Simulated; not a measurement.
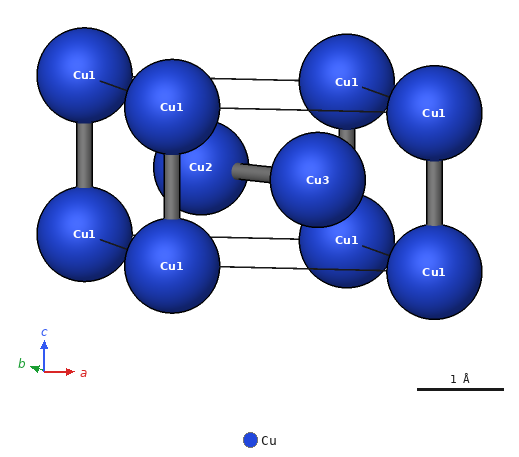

Fig. 1: The input geometry (ball-and-stick view of the cell of the calculation, seen slightly off an axis; atoms are numbered from 1 in the order of the input).

# Run report: Cu, geometry relaxation

Cu (3 atoms in the cell), computed with DFT, PBE, PAW with the program's default frozen-core files, scalar-relativistic, no spin polarisation.

Its volume is 0.43 times that of the source entry. It belongs to a series of runs on one base structure; here: shape and atoms relaxed at 0.43 of the volume. Figures and captions count atoms from 1; the log counts them from 0 in places.

### Output
```
Engine: dft, aarch64-unknown-linux-gnu
Pseudopotentials: kind: paw
Pseudopotential: Cu, paw, valence charge 19, recommended cutoff 420 eV (normal), Cu.paw
Functional definition: PBE
  parameter kappa = 0.804
  parameter beta = 0.06672455060314922
  exchange = pbe_x(kappa = kappa, mu = beta*pi^2/3)
  correlation = pbe_c(beta = beta)
Crystal: 3 atoms, lattice volume = 15.705 Å³
Basis set: ecut = 420 eV, 283 PW (Γ), exchange–correlation on 48×48×30 points (8 copies of the dense FFT grid, shifted against one another)
Bands: 35, of which v1, the nominal top of the filled ones, is band 29 counted from 1 (28 counted from 0)
Symmetry: 24 space group operations
Space group: P6/mmm (ITA 191), of the structure as read, at distance tolerance 2.5e-5 Å
k-points: 84 of 972
Non-local potential: Cu, projectors of the file, l = 0: 3, l = 1: 2, l = 2: 3, l = 3: 1
PAW form: soft (Blöchl's): semilocal exchange-correlation on the pseudo side does not see the compensation charge
PAW one-centre angular grid: Cu, 590 points (default); XC on 64 Gauss nodes
Initial density: superposition of atomic densities (neutral atoms: chi_scale 0, normalization atom), corrected by the library's trained network
Initial wavefunctions: pseudopotential atomic-orbital guess
Functional: x = pbe(κ = 0.804, μ = 0.2195149727645171), c = pbe(β = 0.06672455060314922)
SCF iter   1: F=—  HF=-19849.420761 eV  |F-HF|=—  |Δ(HF+E_count)|=         —  Δρ=8.27e-2  dr2=4.67e-1  ethr=1.77e-3  ⟨swp⟩=5.8  Hψ=11480  notcnv=0  defer=1
preconditioner: auto → none  [metal: Δε(μ)=0.050 eV  Ē_g=21.653 eV  σ=0.080 eV  W_gap=0.16  n_scr=8 (ndim 8)  ℏωp=53.8 eV  f_vac=0.000  D(μ)=0.52/eV (n_scr^D=6)  sad-step TF]
SCF iter   2: F=—  HF=-19849.368667 eV  |F-HF|=—  |Δ(HF+E_count)|=   5.21e-2  Δρ=1.27e-2  dr2=1.63e-2  ethr=8.19e-4  ⟨swp⟩=3.3  Hψ=6115  notcnv=0  defer=119
SCF iter   3: F=—  HF=-19849.357265 eV  |F-HF|=—  |Δ(HF+E_count)|=   1.14e-2  Δρ=1.48e-2  dr2=1.53e-2  ethr=2.86e-5  ⟨swp⟩=2.7  Hψ=5939  notcnv=0  defer=119
SCF iter   4: F=—  HF=-19849.361039 eV  |F-HF|=—  |Δ(HF+E_count)|=   3.77e-3  Δρ=5.04e-3  dr2=1.78e-3  ethr=2.68e-5  ⟨swp⟩=1.1  Hψ=2906  notcnv=0  defer=119
SCF iter   5: F=—  HF=-19849.361439 eV  |F-HF|=—  |Δ(HF+E_count)|=   3.99e-4  Δρ=4.88e-3  dr2=2.69e-3  ethr=3.12e-6  ⟨swp⟩=2.2  Hψ=5735  notcnv=0  defer=119
SCF iter   6: F=—  HF=-19849.360742 eV  |F-HF|=—  |Δ(HF+E_count)|=   6.97e-4  Δρ=3.66e-4  dr2=2.04e-5  ethr=3.12e-6  ⟨swp⟩=2.0  Hψ=3985  notcnv=0  defer=119
SCF iter   7: F=—  HF=-19849.360756 eV  |F-HF|=—  |Δ(HF+E_count)|=   1.45e-5  Δρ=1.10e-4  dr2=9.12e-7  ethr=3.57e-8  ⟨swp⟩=2.9  Hψ=5732  notcnv=0  defer=119
SCF iter   8: F=-19849.360757 eV  HF=-19849.360757 eV  |F-HF|=1.26e-9  |Δ(HF+E_count)|=   6.03e-7  Δρ=1.14e-5  dr2=9.97e-9  ethr=1.75e-10  ⟨swp⟩=12.9  Hψ=31041  notcnv=0
SCF 1 converged in 8 iterations: F = -19849.360757 eV  dr2 = 9.97e-9
  greatest PAW one-centre occupation: 1.000 electrons in one spin orbital (limit 2), on the Cu atom at site 2 (counted from 0), in its partial waves of l = 1
relax step   1: F+E_penalty+E_count = -19849.36075666 eV  Δ(F+E_penalty+E_count) = +0.000e0 eV  max|allowed force component| = 4.441e-16 eV/Å  Δτ_max = 0.0000 Å  P = +894.322 GPa  Ω = 15.705 Å³  fix = [volume]  reactions: volume +894.322 GPa  (8 SCF iters, dr2 threshold 1.00e-7 eV, accepted)
Initial density: handed on by an earlier stage of this run
Initial wavefunctions: those handed on with the density
iter 1 solved again at ethr=3.39e-10 eV; its pass at ethr=3.10e-3 eV (dr2=1.93e-7 eV) is discarded
SCF iter   1: F=—  HF=-19849.360782 eV  |F-HF|=—  |Δ(HF+E_count)|=         —  Δρ=4.54e-5  dr2=1.44e-7  ethr=3.39e-10  ⟨swp⟩=4.3  Hψ=16697  notcnv=0
preconditioner: auto → none  [metal: Δε(μ)=0.045 eV  Ē_g=21.538 eV  σ=0.080 eV  W_gap=0.14  n_scr=8 (ndim 8)  ℏωp=53.8 eV  f_vac=0.000  D(μ)=0.54/eV (n_scr^D=6)]
SCF iter   2: F=-19849.360780 eV  HF=-19849.360780 eV  |F-HF|=2.07e-7  |Δ(HF+E_count)|=   1.88e-6  Δρ=3.86e-5  dr2=1.59e-7  ethr=2.53e-10  ⟨swp⟩=13.2  Hψ=27202  notcnv=0
SCF 2 converged in 2 iterations: F = -19849.360780 eV  dr2 = 1.59e-7
  Residual-converged pass: ⟨swp⟩=1.0  Hψ=3280  notcnv=0  max |occ|·‖R‖ = 7.0e-9 eV (tolerance 1.0e-8 eV)  dr2=1.59e-7  dr2_onsite=9.66e-8  max |Δocc| = 3.0e-11
relax step   2: F+E_penalty+E_count = -19849.36077986 eV  Δ(F+E_penalty+E_count) = -2.320e-5 eV  max|allowed force component| = 4.811e-16 eV/Å  Δτ_max = 0.0000 Å  P = +894.322 GPa  Ω = 15.705 Å³  energy of the carried Pulay correction = -6.487e-7 eV  fix = [volume]  reactions: volume +894.322 GPa  (2 SCF iters, dr2 threshold 3.00e-7 eV, accepted)
Initial wavefunctions: pseudopotential atomic-orbital guess (no wavefunctions were taken with the density)
iter 1 solved again at ethr=3.95e-9 eV; its pass at ethr=3.10e-3 eV (dr2=2.25e-6 eV) is discarded
SCF iter   1: F=—  HF=-19849.360786 eV  |F-HF|=—  |Δ(HF+E_count)|=         —  Δρ=3.87e-5  dr2=1.60e-7  ethr=3.95e-9  ⟨swp⟩=8.1  Hψ=27893  notcnv=0
SCF iter   2: F=—  HF=-19849.360782 eV  |F-HF|=—  |Δ(HF+E_count)|=   4.05e-6  Δρ=6.64e-5  dr2=4.36e-7  ethr=2.80e-10  ⟨swp⟩=2.7  Hψ=5769  notcnv=0
SCF iter   3: F=-19849.360782 eV  HF=-19849.360782 eV  |F-HF|=3.47e-9  |Δ(HF+E_count)|=   1.00e-7  Δρ=4.39e-6  dr2=8.18e-10  ethr=9.73e-12  ⟨swp⟩=13.7  Hψ=29511  notcnv=0
SCF 3 converged in 3 iterations: F = -19849.360782 eV  dr2 = 8.18e-10
  Residual-converged pass: ⟨swp⟩=1.0  Hψ=3277  notcnv=0  max |occ|·‖R‖ = 7.1e-9 eV (tolerance 1.0e-8 eV)  dr2=8.18e-10  dr2_onsite=4.18e-9  max |Δocc| = 3.1e-12
relax step   3: F+E_penalty+E_count = -19849.36078151 eV  Δ(F+E_penalty+E_count) = -1.654e-6 eV  max|allowed force component| = 4.071e-16 eV/Å  Δτ_max = 0.0000 Å  P = +894.321 GPa  Ω = 15.705 Å³  fix = [volume]  reactions: volume +894.321 GPa  stress off target by 2.87e-1 GPa on what of the cell is left free  SCF on the basis re-selected at this cell (its energy is not comparable with the rows above)  (3 SCF iters)
```

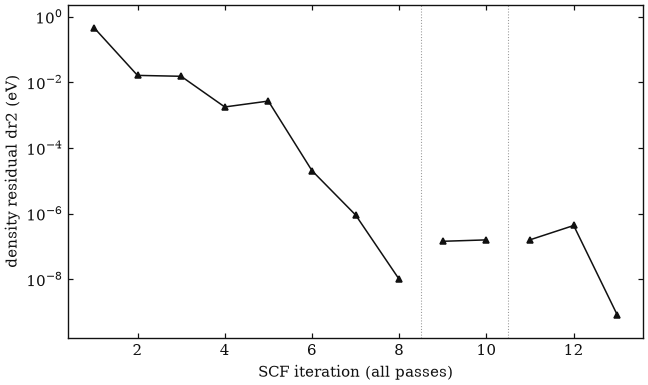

Fig. 2: Convergence of the self-consistent field: density residual dr2 against the SCF iteration. The dotted lines part the SCF passes of the relaxation: geometry steps, rejected trials and re-solves on a re-selected basis. The passes take 8, 2 and 3 iterations.

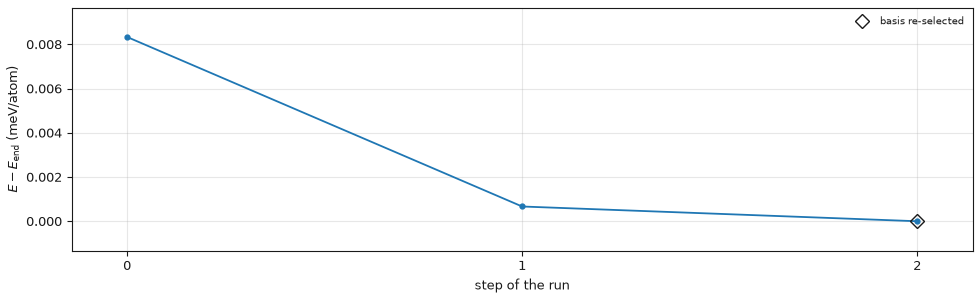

Fig. 3: Progress of the relaxation, step by step (the first geometry is step 0 here and step 1 in the log). No atom moves by more than 0.005 Å relative to the cell. The space group stays P6/mmm (No. 191). Over 1 geometry step the energy falls by next to nothing (0.0 meV per atom). All forces vanish by symmetry, so only the cell relaxes. Pressure: 894.32 GPa at the start and 894.32 GPa at the end. A last SCF at the same geometry on a re-selected plane-wave basis shifts the energy by next to nothing (0.0 meV per atom). (Atoms are counted from 1 in the order of the input.)

```
basis re-selected at this cell: Δ(F+E_penalty+E_count) = -1.654e-6 eV, ΔP = -0.001 GPa vs the last step (what re-selecting the basis moved, of the pressure what is left beyond the Pulay correction that the steps carried, after the strain that the cell walked since its last selection, with what the two solves' SCF thresholds leave and, on support functions, any second-order correction that the steps lacked; it is no measure of the basis error at this ecutwfc). This SCF's stress stands 2.87e-1 GPa from its target on what of the cell is left free (relax.cell.stress_tol is 6.80e-1 GPa) and its largest allowed force component is 4.07e-16 eV/Å (relax.f_tol is 5.00e-3 eV/Å): within both
SCF converged after 3 iterations
Free energy (F): -19849.360782 eV
Harris-Foulkes:  -19849.360782 eV  (|F-HF|=3.47e-9)
Internal energy: -19849.349868 eV  (E = F + TS)
E sigma→0 (E₀):  -19849.355325 eV
Entropy (-TS):   -0.010913 eV (-3.638 meV/atom)
Fermi energy:    44.513405 eV
--- Per-component energies (eV) ---
  E_band       = 244.403925
  E_kinetic    = 962.080738
  E_local      = -7405.250603  (includes V_loc(G=0)·N_el)
  E_nonlocal   = 1239.459060
  E_hartree    = 3611.838691
  E_xc         = -293.598235
  E_vxc        = -380.661489  (∫ρ·V_xc dr)
  E_paw        = -5013.444134  (= ΣΔE_a)
  E_vpaw       = -1394.901410  (= ΣTr[D̂ρ^β])
  E_aug_tail   = 0.000841  (compensation charges beyond the density's cutoff)
  E_ewald      = -12950.436226
  E_smearing   = -0.010913  (= −TS)
  E_closure    = 0.000000  (closes the sum)
  Σ components = -19849.360782   (vs F -19849.360782, Δ=0.00e0)
--- Forces (eV/Å), atoms counted from 1 ---
  atom   1  Cu     0.00000000     0.00000000     0.00000000
  atom   2  Cu     0.00000000    -0.00000000     0.00000000
  atom   3  Cu    -0.00000000     0.00000000    -0.00000000
  max |Σ_I F_I| component: 1.85e-16 eV/Å
--- Stress (GPa, compression-positive) ---
      894.177218       0.000000       0.000000
        0.000000     894.177218      -0.000000
       -0.000000      -0.000000     894.607682
  P = ⅓ Tr σ = 894.3207 GPa (8943.207 kbar)
--- Band table (eV; the first three rows and the last of 84) ---
  k-point 0: bands = ["-72.5823", "-72.0195", "-71.9561", "-30.4204", "-30.4204", "-29.8846", "-29.8846", "-29.1356", "-28.7963", "-28.7963", "-28.7366", "-28.7258", "26.5814", "31.4456", "34.5079", "34.5079", "34.5094", "34.5094", "34.9793", "35.6220", "36.9060", "36.9060", "38.3198", "38.3198", "38.3954", "38.3954", "41.3213", "41.3213", "52.1907", "52.1907", "52.3369", "52.3369", "58.1961", "58.3470", "67.8043"]
  k-point 1: bands = ["-72.5605", "-72.0096", "-71.9421", "-30.4068", "-30.4068", "-29.8587", "-29.8587", "-29.2315", "-28.8440", "-28.8179", "-28.8014", "-28.8014", "26.9226", "31.7370", "34.2379", "34.2379", "34.3290", "34.3290", "35.3928", "35.9198", "36.8132", "36.8132", "38.3333", "38.3333", "38.5483", "38.5483", "41.1880", "41.1880", "52.5126", "52.5126", "52.6932", "52.6932", "58.1447", "58.3581", "65.8512"]
  k-point 2: bands = ["-72.4992", "-71.9830", "-71.9037", "-30.3694", "-30.3694", "-29.7855", "-29.7855", "-29.4915", "-29.1356", "-29.0679", "-28.8178", "-28.8178", "27.8915", "32.5187", "33.5184", "33.5184", "33.8525", "33.8525", "36.5624", "36.7474", "36.7474", "36.8039", "38.1144", "38.1144", "38.9933", "38.9933", "40.9162", "40.9162", "53.4057", "53.4057", "53.6742", "53.6742", "57.6267", "58.3709", "62.5836"]
  k-point 83: bands = ["-71.9832", "-71.9832", "-71.8851", "-30.8195", "-30.4028", "-30.4028", "-29.8722", "-29.5976", "-29.5976", "-29.2923", "-29.2923", "-28.7890", "30.4011", "33.0586", "33.0586", "33.5143", "33.5143", "33.5533", "36.1359", "36.1359", "37.0150", "37.0150", "38.1308", "41.0051", "41.2253", "41.8537", "41.8537", "44.3711", "48.0663", "48.0663", "54.4857", "54.4857", "55.8950", "65.7585", "67.1854"]
--- Relaxed structure (2 steps of the walk, 2 accepted, 1 SCFs on fresh bases) ---
  F+E_penalty+E_count = -19849.36078151 eV   max|allowed force component| = 4.071e-16 eV/Å   (the final SCF, on the basis selected at the relaxed cell)
  cell:  # Å, volume = 15.7048 Å³
    - [3.116845225489028, -2.886411640755434e-11, 0.0]
    - [-1.5584226127195173, 2.6992671449521675, 0.0]
    - [0.0, 0.0, 1.8666805768576549]
  atoms:
    - { symbol: Cu, position: [-1.348416711340264e-35, 6.192829089063392e-38, 0.0] }
    - { symbol: Cu, position: [0.33333333333333326, 0.6666666666666664, 0.49999999999999994] }
    - { symbol: Cu, position: [0.6666666666666665, 0.33333333333333326, 0.49999999999999994] }
```

### File rho_z.tsv
```
# z_ang	rho[e/angstrom^3]
# format = dft-planar-average/11
# lattice	3.116845225	-0.000000000	0.000000000
# lattice	-1.558422613	2.699267145	0.000000000
# lattice	0.000000000	0.000000000	1.866680577
# sites	3
# site	29	-0.000000000	0.000000000	0.000000000
# site	29	0.000000000	1.799511430	0.933340288
# site	29	1.558422613	0.899755715	0.933340288
0.000000	3.620973e0
0.124445	3.284221e0
0.248891	2.598008e0
0.373336	2.166962e0
0.497781	2.407880e0
0.622227	3.468236e0
0.746672	5.090481e0
0.871118	6.394783e0
0.995563	6.394783e0
1.120008	5.090481e0
1.244454	3.468236e0
1.368899	2.407880e0
1.493344	2.166962e0
1.617790	2.598008e0
1.742235	3.284221e0
```

### File v_z.tsv
```
# z_ang	v_es[eV]	v_tot[eV]
# format = dft-planar-average/11
# xc	pbe
# density_cutoff_ev	1680
# datasets	Cu=:simpson_from_first_knot:soft
# lattice	3.116845225	-0.000000000	0.000000000
# lattice	-1.558422613	2.699267145	0.000000000
# lattice	0.000000000	0.000000000	1.866680577
# sites	3
# site	29	-0.000000000	0.000000000	0.000000000
# site	29	0.000000000	1.799511430	0.933340288
# site	29	1.558422613	0.899755715	0.933340288
0.000000	2.427172e1	8.358356e0
0.124445	2.346698e1	7.557504e0
0.248891	2.138734e1	5.393812e0
0.373336	1.874227e1	2.511566e0
0.497781	1.640249e1	-1.968254e-1
0.622227	1.493059e1	-2.128104e0
0.746672	1.426954e1	-3.216770e0
0.871118	1.408823e1	-3.668669e0
0.995563	1.408823e1	-3.668669e0
1.120008	1.426954e1	-3.216770e0
1.244454	1.493059e1	-2.128104e0
1.368899	1.640249e1	-1.968254e-1
1.493344	1.874227e1	2.511566e0
1.617790	2.138734e1	5.393812e0
1.742235	2.346698e1	7.557504e0
```

### Trajectory as extended XYZ (Å, eV, eV/Å), 3 frames, from step=1 to step=3
```
3
Lattice="3.1172 0.0000 0.0000 -1.5586 2.6996 0.0000 0.0000 0.0000 1.8662" Properties=species:S:1:pos:R:3:forces:R:3 step=1 energy=-19849.36076 pressure_GPa=894.32
Cu    0.0000    0.0000    0.0000    0.0000   0.0000   0.0000
Cu    0.0000    1.7997    0.9331    0.0000   0.0000   0.0000
Cu    1.5586    0.8999    0.9331    0.0000   0.0000   0.0000
3
Lattice="3.1168 0.0000 0.0000 -1.5584 2.6993 0.0000 0.0000 0.0000 1.8667" Properties=species:S:1:pos:R:3:forces:R:3 step=2 energy=-19849.36078 pressure_GPa=894.32
Cu    0.0000    0.0000    0.0000    0.0000   0.0000   0.0000
Cu    0.0000    1.7995    0.9333    0.0000   0.0000   0.0000
Cu    1.5584    0.8998    0.9333    0.0000   0.0000   0.0000
3
Lattice="3.1168 0.0000 0.0000 -1.5584 2.6993 0.0000 0.0000 0.0000 1.8667" Properties=species:S:1:pos:R:3:forces:R:3 step=3 energy=-19849.36078 pressure_GPa=894.32
Cu    0.0000    0.0000    0.0000    0.0000   0.0000   0.0000
Cu    0.0000    1.7995    0.9333    0.0000   0.0000   0.0000
Cu    1.5584    0.8998    0.9333    0.0000   0.0000   0.0000
```

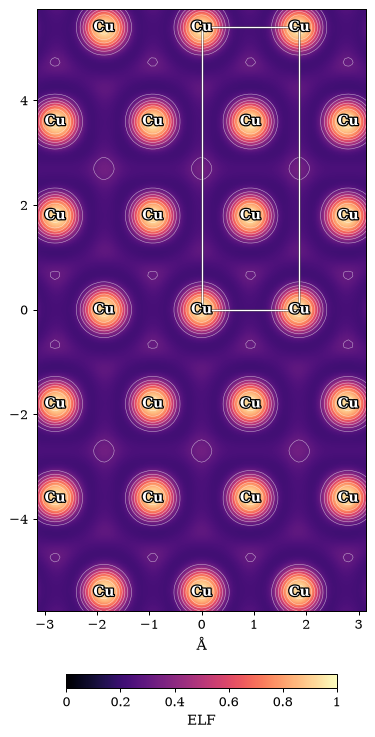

Fig. 4: ELF on the (110) plane of the conventional cell. The section cuts through Cu sites. Cu–Cu (1.80 Å): the ELF is about 0.25 at the midpoint; no shared electron pair. Cu–Cu (1.87 Å): the ELF is about 0.25 at the midpoint; no localised pair between them. The strong features right at Cu lie inside the PAW spheres (semicore, d or f shells) and say nothing about bonding. The fields are those of the smooth PAW valence density.

This output came from the following input.

### The input
```yaml
crystal:
  lattice:
    - [3.1172259245, 0.0, 0.0]
    - [-1.5586129622, 2.69959684, 0.0]
    - [0.0, 0.0, 1.8662246586]
  atoms:
    - { symbol: Cu, position: [0.0, 0.0, 0.0] }
    - { symbol: Cu, position: [0.3333333333, 0.6666666667, 0.5] }
    - { symbol: Cu, position: [0.6666666667, 0.3333333333, 0.5] }
kpoints:
  mp_grid: { grid: [9, 9, 12] }
scf:
  occupations: { method: fermi_dirac, width: 0.08 }
hamiltonian:
  xc: pbe
  pseudopotentials: { kind: paw }
output:
  forces: true
  stress: true
  write_density: true
  write_potential: true
  elf: true
  volumetric_format: npy
relax:
  f_tol: 0.005
  max_steps: 30
  cell: { stress_tol: 0.68, fix: [volume] }
```

Run as:
```bash
dft run input.yaml --threads 1 --pin off --max-ram 3072MiB --backend cpu --events-out ev --progress --plain --runs-dir out
```

### Summary

- outcome: converged
- space group (tolerance 0.01 Å): P6/mmm (191)
- electrons treated: 57
- free energy: −19849.3608 eV
- Fermi energy: 44.513 eV
- pressure: 894.32 GPa
- final volume: 15.70 Å³
- largest force (length of the vector) at the end: under 0.001 eV/Å
- final cell: a = 3.117 Å, b = 3.117 Å, c = 1.867 Å, α = 90.00°, β = 90.00°, γ = 120.00°
- hardware: 1 thread of Arm Neoverse V2, 24 GiB of memory available, shared host
- wall time: 8.4 s
- peak memory: 0.32 GiB

The cell is under a pressure of 894 GPa at this level, so it is not at its volume of zero pressure.
